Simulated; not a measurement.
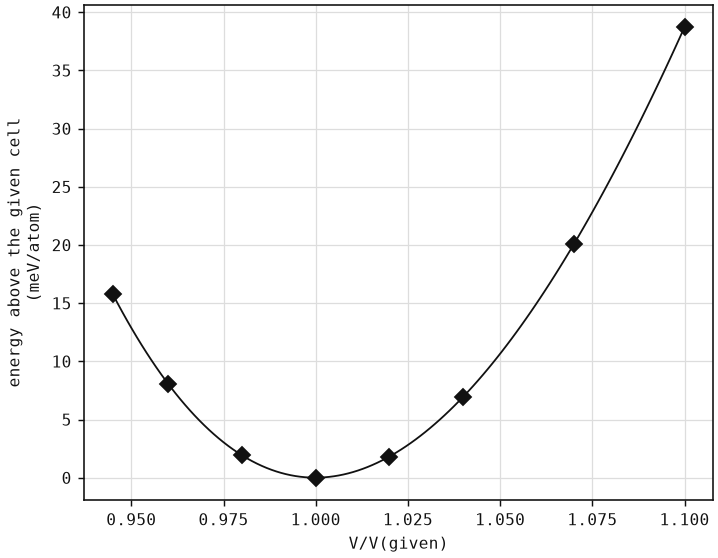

The figure shows the energy above the given cell against V/V(given) for ThI₃, space group Pm-3m (No. 221) (cell built by us, not taken from a database).

Starting cell:
```yaml
crystal:
  lattice:
    - [6.17738, 0.00000, 0.00000]
    - [0.00000, 6.17738, 0.00000]
    - [0.00000, 0.00000, 6.17738]
  atoms:
    - { symbol: Th, position: [0.00000, 0.00000, 0.00000] }
    - { symbol: I, position: [0.50000, 0.00000, 0.00000] }
    - { symbol: I, position: [0.00000, 0.00000, 0.50000] }
    - { symbol: I, position: [0.00000, 0.50000, 0.00000] }
```

How it was computed, with an electronic-structure code: plane-wave density functional theory, PAW datasets, Gaussian smearing 0.05 eV: equation of state, the given cell scaled in volume with shape and atoms relaxed at each volume (as far as symmetry leaves them free); third-order Birch-Murnaghan fit. Level: PBE, no spin polarisation.

PAW set soft_2; wave cutoff 420 eV; k mesh 6×6×6.

V(given) is 58.93 Å³/atom.

From this curve and the settings, what does the calculation give for the pressure at the same points?

The pressure falls from 1.651 GPa at V/V(given) 0.945 to −1.901 GPa at 1.100, and changes sign near 1.000.

```
V/V(given)  pressure (GPa)
     0.945           1.651
     0.960           1.147
     0.980           0.539
     1.000           0.000
     1.020          -0.479
     1.040          -0.903
     1.070          -1.449
     1.100          -1.901
```

Note: the potential is rough where the density is thin (voids or gaps).

Time and hardware: 8 of the runs behind this (PBE single point; inputs of 4 atoms) took 4.7 to 36 s of wall time each (median 5.1 s), on 2 threads of Arm Neoverse V2. Launch command: `dft run input.yaml --threads 2 --pin off --max-ram 3072MiB --backend cpu --events-out ev --progress --plain --runs-dir out`. The hosts were shared, and the program was a development build.
